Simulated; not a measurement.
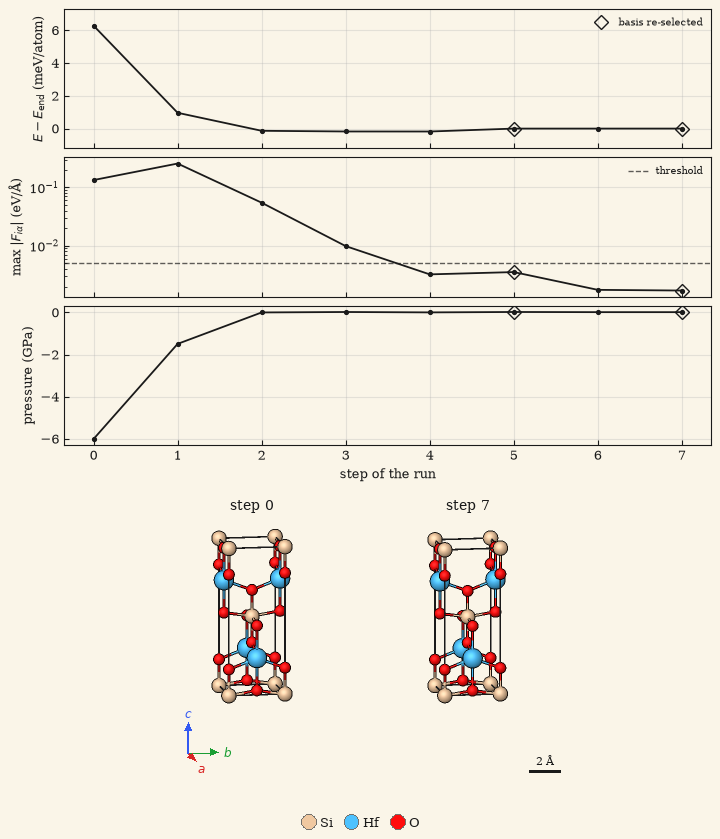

First and last geometry of a relaxation of a crystal of HfSiO$_{4}$ (built on the anatase host type), with the history of the run. A ball-and-stick model of the conventional cell (2 times the calculation's cell), seen slightly off an axis. Lengths and directions refer to the drawn axes.

Level of theory: DFT, r2SCAN, plane waves, PAW. (plane-wave cutoff 500 eV; k-point mesh 8 × 8 × 8; occupations fermi dirac; smearing width 0.02 eV; no spin polarisation; cell and atoms relaxed; force threshold 0.005 eV/Å)

Read the history and describe the run.

Answer. It converged. After 5 accepted moves (7 points after the start) the energy has fallen by 6.3 meV per atom. The largest force component goes from 0.13 to 0.0017 eV/Å. The pressure goes from −6.00 to 0.02 GPa. At 2 points the geometry stayed and the basis and grid were re-selected for the new cell (energy shift of 0.2 meV per atom at most each time). The largest moves relative to the cell, 0.013 Å, are those of O atoms. Hf and Si stay in place. The drawn cell changes as follows: a = b 3.752 → 3.718 Å (−0.9 %), c 9.861 → 9.761 Å (−1.0 %); the volume changes by −2.8 %. Among the contacts that change: O–Si 1.899 → 1.879 Å, Hf–O 2.007 → 1.988 Å, O–Si 1.753 → 1.735 Å, Hf–O 2.173 → 2.164 Å. The space group stays I-4m2 (No. 119). The run took 55 s on 4 threads of Arm Neoverse V1, on a shared host, peak memory 0.58 GiB.
